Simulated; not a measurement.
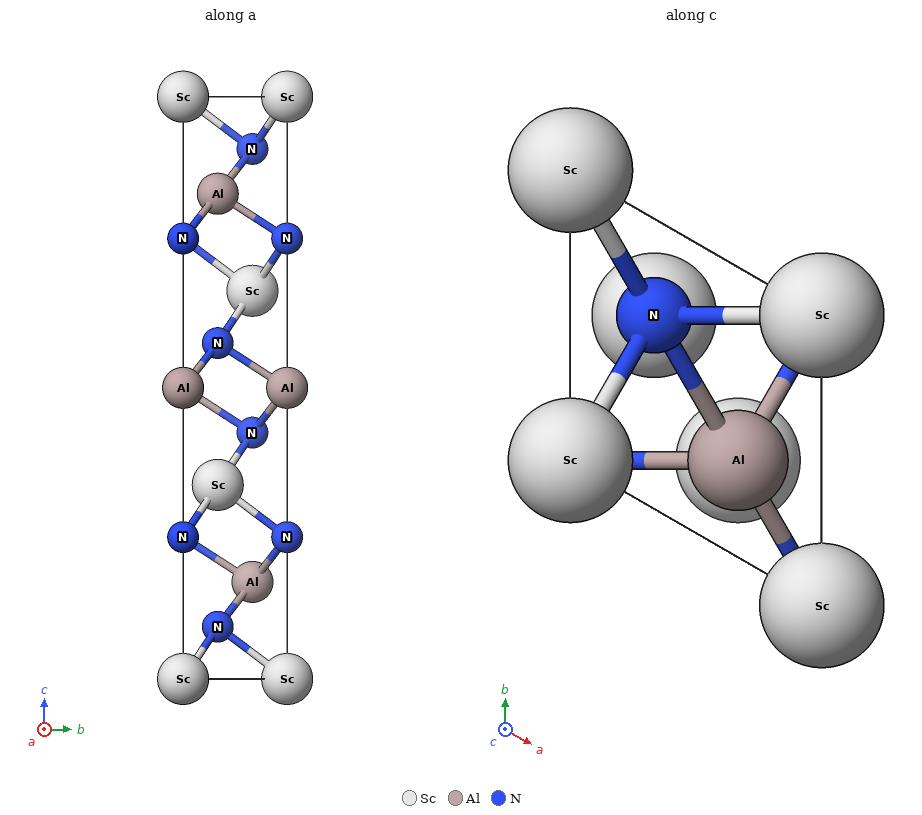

A ball-and-stick picture of a crystal structure, seen along the a axis and along the c axis. Thin lines show the conventional unit cell, with boundary atoms drawn in all their periodic places.

ScAlN₂, space group R-3m (No. 166), a = 3.06 Å, b = 3.06 Å, c = 14.81 Å, α = 90.00°, β = 90.00°, γ = 120.00°.

The calculation used DFT PBE, scalar-relativistic, plane waves, PAW, with a cutoff energy of 420 eV, k-points about 0.20 Å⁻¹ apart, Gaussian smearing of 0.02 eV, no spin polarisation.

Question: Metal or not?

Answer: A semiconductor at this level, with a gap of 0.80 eV on the k-mesh (the true edges may lie between mesh points, so the gap can be somewhat smaller).

The cell started as a structure type filled with these elements by a generator (whether the compound takes this form wasn't checked). It is drawn as it came out of a relaxation with the program, DFT PBE, scalar-relativistic, plane waves, PAW.

Cost: the PBE cell relaxation behind this (4 atoms in its input) took 17 s of wall time on one thread of Intel Xeon 6975P-C (Granite Rapids), with a peak memory of 0.46 GiB. The host was shared with other jobs. The program was a development build.
